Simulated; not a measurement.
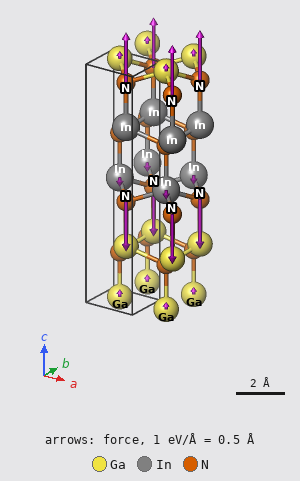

Starting geometry of solid InGaN$_{2}$ (a generated structure, set up in P3m1) with the computed forces as purple arrows. A ball-and-stick model of the cell of the calculation, repeated 2 × 2 × 1 with one cell outlined, seen slightly off an axis.

The calculation used an electronic-structure code, DFT, PBE, plane waves, PAW.

The input:
```yaml
crystal:
  lattice:
    - [3.1319992348, 0.0, 0.0]
    - [-1.5659996174, 2.712390902, 0.0]
    - [0.0, 0.0, 10.2291095008]
  atoms:
    - { symbol: Ga, position: [0.3333333333, 0.6666666667, 0.0] }
    - { symbol: In, position: [0.3333333333, 0.6666666667, 0.5] }
    - { symbol: Ga, position: [0.6666666667, 0.3333333333, 0.25] }
    - { symbol: In, position: [0.6666666667, 0.3333333333, 0.75] }
    - { symbol: "N", position: [0.3333333333, 0.6666666667, 0.1875] }
    - { symbol: "N", position: [0.3333333333, 0.6666666667, 0.6875] }
    - { symbol: "N", position: [0.6666666667, 0.3333333333, 0.4375] }
    - { symbol: "N", position: [0.6666666667, 0.3333333333, 0.9375] }
kpoints:
  mp_grid: { grid: [12, 12, 2] }
hamiltonian:
  xc: pbe
scf:
  occupations: { method: fermi_dirac, width: 0.02 }
relax:
  f_tol: 0.005
  cell: {}
```

Run as
```bash
dft run input.yaml --threads 2 --pin off --max-ram 29491MiB --backend cpu --events-out ev --progress --plain --runs-dir out
```

### Is this structure relaxed? If not, where do the atoms go?

It isn't relaxed: the largest force vector, on N atoms, is 4.32 eV/Å. The atoms end up moving mostly along the starting forces (cosine between the two patterns 0.90). The energy falls by 598 meV per atom in 8 accepted moves (10 points after the start). The largest force component goes from 4.3 to 0.002 eV/Å. The pressure goes from 65.85 to 0.00 GPa. At 2 points the geometry stayed and the basis and grid were re-selected for the new cell (energy shift of 22.8 meV per atom at most each time). N7 moves most relative to the cell: 0.23 Å along −c. By element the largest moves are N 0.23 Å, Ga 0.12 Å, In 0.11 Å. The drawn cell changes as follows: a = b 3.132 → 3.396 Å (+8.4 %), c 10.229 → 11.122 Å (+8.7 %); the volume changes by +27.8 %. Among the contacts that change: In4–N8 1.918 → 2.199 Å, In2–N6 1.918 → 2.169 Å, In4–N6 1.918 → 2.130 Å, In2–N7 1.918 → 2.124 Å. Among the angles between lasting bonds that change: In4–N6–In4 109.5° → 105.7°, In2–N6–In4 109.5° → 113.0°, N7–In2–N7 109.5° → 106.1°. The space group stays P3m1 (No. 156). The run took 61 s on 2 threads of AMD EPYC 7R13 Processor (Zen 3) (shared host), peak memory 0.48 GiB.
